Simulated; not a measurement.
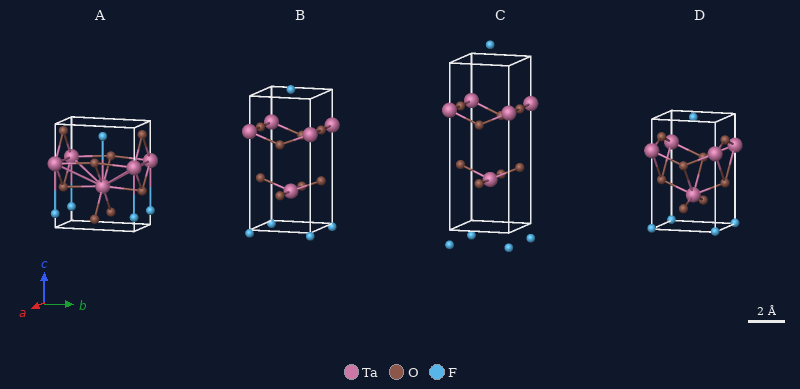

4 geometries from one relaxation of a crystal of TaO$_{2}$F (a generated structure, set up in Pmmn) (coarse preliminary run), in shuffled order. A ball-and-stick model of the cell of the calculation, seen slightly off an axis.

The calculation used an electronic-structure code, DFT PBE, scalar-relativistic, plane waves, PAW. (plane-wave cutoff 420 eV; k-point mesh 6 × 4 × 4; occupations gaussian; smearing width 0.1 eV; no spin polarisation; cell and atoms relaxed; force threshold 0.04 eV/Å; at most 70 steps)

Put them in the order of the run, from the start to the converged end.

Answer. A, D, B, C. They are steps 0, 7, 19, 40, at +19.830 eV per cell of the calculation, +4.448 eV per cell of the calculation, +0.618 eV per cell of the calculation relative to the last. The energy falls by 19.830 eV per cell of the calculation in 34 accepted moves (40 points after the start). The largest force component goes from 7.2 to 0.013 eV/Å. The pressure goes from 10.86 to 0.03 GPa. The SCF was repeated 6 times at an unchanged geometry on a basis and grid sized afresh for the cell, which shifted the energy by 1.628 eV per cell of the calculation at most. The largest moves relative to the cell, 2.14 Å, are those of F atoms. Largest moves by element: F 2.14 Å, O 1.79 Å, Ta 0.97 Å. The drawn cell changes as follows: a 2.898 → 3.889 Å (+34.2 %), b 4.720 → 3.545 Å (−24.9 %), c 5.936 → 9.578 Å (+61.4 %); the volume changes by +62.6 %. Near-neighbour distances that change, for instance: F–Ta 2.857 → 7.719 Å, Ta–Ta 3.093 → 4.925 Å, O–Ta 2.110 → 3.910 Å, F–Ta 3.079 → 1.859 Å. Bonds break: O–Ta (2.11 → 3.91 Å), Ta–Ta (3.09 → 4.92 Å). Among the angles between lasting bonds that change: O–Ta–O 81.2° → 178.0°, Ta–O–Ta 81.2° → 178.0°, O–Ta–O 172.5° → 133.0°. The space group stays Pmmn (No. 59).

Run time: the PBE cell relaxation behind this (8 atoms in its input) took 6.7 min of wall time on one thread of Intel Xeon at 2.7 GHz, with a peak memory of 0.5 GiB. Launch command: `dft run input.yaml --threads 1 --pin off --max-ram 2560MiB --backend cpu --events-out ev --progress --plain --runs-dir out`. The host was shared, and the program was a development build.
